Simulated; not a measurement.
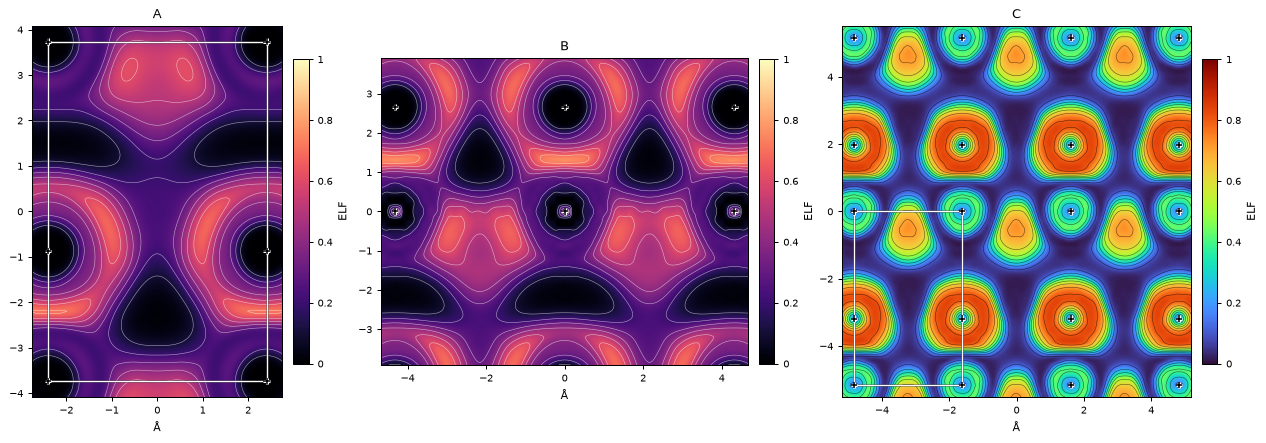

The electron localisation function of 3 systems, each on a plane through atoms (crosses mark nuclei in the plane).

Method: DFT, HSE06, plane waves, PAW.

System 1: InSb, the (100) plane of the conventional cell. Space group P6₃mc; started from the wurtzite prototype, which need not be the ambient phase; changed on purpose from its base cell (epitaxial xy strain +4.0%); computed pressure about −2 GPa in this cell.

```
CELL_PARAMETERS angstrom
4.80970 0.00000 0.00000
-2.40485 4.16533 0.00000
0.00000 0.00000 7.46911
ATOMIC_POSITIONS crystal
In 0.33333 0.66667 0.99596
In 0.66667 0.33333 0.49596
Sb 0.33333 0.66667 0.37904
Sb 0.66667 0.33333 0.87904
```

System 2: GaSb, the (100) plane of the conventional cell. Space group P6₃mc; started from the wurtzite prototype, which need not be the ambient phase.

```yaml
crystal:
  lattice:
    - [4.32364, 0.00000, 0.00000]
    - [-2.16182, 3.74438, 0.00000]
    - [0.00000, 0.00000, 7.11996]
  atoms:
    - { symbol: Ga, position: [0.33333, 0.66667, 0.00045] }
    - { symbol: Ga, position: [0.66667, 0.33333, 0.50045] }
    - { symbol: Sb, position: [0.33333, 0.66667, 0.37455] }
    - { symbol: Sb, position: [0.66667, 0.33333, 0.87455] }
```

System 3: MgO, the (100) plane of the conventional cell. Space group P6₃mc; started from the wurtzite prototype, which need not be the ambient phase; changed on purpose from its base cell (epitaxial xy strain -2.0%); computed pressure about 3 GPa in this cell.

### Which map belongs to which system?

Panel A is system 1, InSb: the plane holds In and Sb. In–Sb (2.86 Å): the ELF peaks at about 0.70 between the atoms. Panel B is system 2, GaSb: the plane holds Ga and Sb. Ga–Sb (2.66 Å): the ELF peaks at about 0.75 between the atoms; a covalent bond. Panel C is system 3, MgO: the plane holds Mg and O. Mg–O (1.98 Å): the ELF peaks at about 0.85 in the valence shell of O, 0.7 Å from its nucleus, and is about 0.35 at the midpoint; an ionic contact with no shared pair.

Cost: 3 timed runs behind this (HSE06 single point; inputs of 4 atoms) took 33 to 59 s of wall time each, on one NVIDIA H100 GPU, with 2 threads of AMD EPYC 7R13 (Zen 3). The hosts were shared, so the times are rough. The program was a development build.
